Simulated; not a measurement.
Input file:

```
crystal:
  lattice:
    - [7.53, 0.0, 0.0]
    - [-3.765, 6.521171, 0.0]
    - [0.0, 0.0, 12.0]
  atoms:
    - { symbol: B, position: [0.0, 0.0, 0.0833333] }
    - { symbol: "N", position: [0.2222222, 0.1111111, 0.0833333] }
    - { symbol: B, position: [0.0, 0.3333333, 0.0833333] }
    - { symbol: "N", position: [0.2222222, 0.4444444, 0.0833333] }
    - { symbol: B, position: [0.0, 0.6666667, 0.0833333] }
    - { symbol: "N", position: [0.2222222, 0.7777778, 0.0833333] }
    - { symbol: B, position: [0.3333333, 0.0, 0.0833333] }
    - { symbol: "N", position: [0.5555556, 0.1111111, 0.0833333] }
    - { symbol: B, position: [0.3333333, 0.3333333, 0.0833333] }
    - { symbol: "N", position: [0.5555556, 0.4444444, 0.0833333] }
    - { symbol: B, position: [0.3333333, 0.6666667, 0.0833333] }
    - { symbol: "N", position: [0.5555556, 0.7777778, 0.0833333] }
    - { symbol: B, position: [0.6666667, 0.0, 0.0833333] }
    - { symbol: "N", position: [0.8888889, 0.1111111, 0.0833333] }
    - { symbol: B, position: [0.6666667, 0.3333333, 0.0833333] }
    - { symbol: "N", position: [0.8888889, 0.4444444, 0.0833333] }
    - { symbol: B, position: [0.6666667, 0.6666667, 0.0833333] }
    - { symbol: "N", position: [0.8888889, 0.7777778, 0.0833333] }
    - { symbol: O, position: [0.8189345, 0.1675984, 0.1775], spin: 1.0 }
    - { symbol: O, position: [0.6824719, 0.1599467, 0.2608333] }
    - { symbol: H, position: [0.5733019, 0.1538253, 0.2191667] }
magnetization:
  spin_polarized: true
basis:
  ecutwfc: 420.0
kpoints:
  mp_grid: { grid: [2, 2, 1] }
hamiltonian:
  xc: pbesol
scf:
  occupations: { method: gaussian, width: 0.05 }
  lower_state_search: "off"
relax:
  f_tol: 0.03
  max_steps: 60
  adjacent_minimum: "off"
output:
  write_density: true
  write_potential: true
  elf: true
  volumetric_format: npy
```

Command:

```sh
dft run input.yaml --threads 2 --pin off --max-ram 5120MiB --backend cpu --events-out ev --progress --plain --runs-dir out
```

The fields are those of the relaxed geometry.

Spin-polarised.

Method: DFT PBEsol, scalar-relativistic, plane waves, PAW.

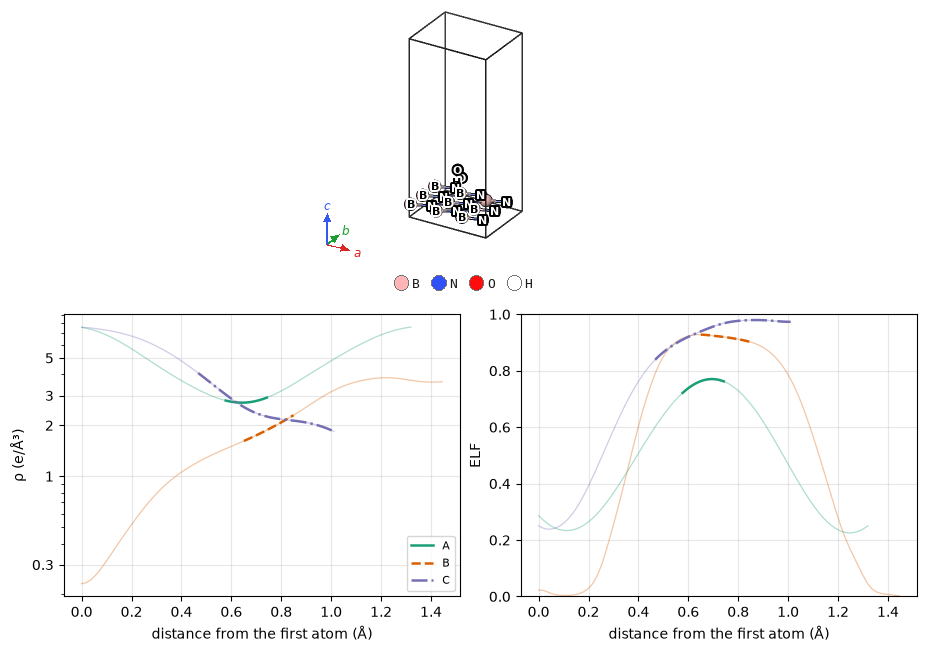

B9HN9O2 (slab). Valence pseudo-density and electron localisation function along straight lines between neighbouring atoms. Thin, pale parts lie inside the atomic spheres. The structure is drawn too.

In a PAW calculation such maps are meaningful between the atoms, not at the nuclei.

**Which curve belongs to which contact (B–N, O–H and O–O)? The first atom named is at distance zero.**

Curve A: O–O (1.32 Å): ρ at the midpoint is about 2.7 e/Å³; the ELF peaks at about 0.75 between the atoms; localised, covalent bonding. Curve B: B–N (1.44 Å): ρ at the midpoint is about 1.8 e/Å³; the ELF peaks at about 0.95 between the atoms: a shared but strongly polarised pair. Curve C: O–H (1.01 Å): ρ is about 3.7 e/Å³ halfway; the ELF climbs to about 1 towards the hydrogen, as it does in any bond to H; an ordinary covalent bond to hydrogen.

The PBEsol relaxation behind this (21 atoms in its input) needed 4.2 min of wall time on 2 threads of Arm Neoverse V1, with a peak memory of 1 GiB. The host was shared, so the time is rough. The program was a development build.
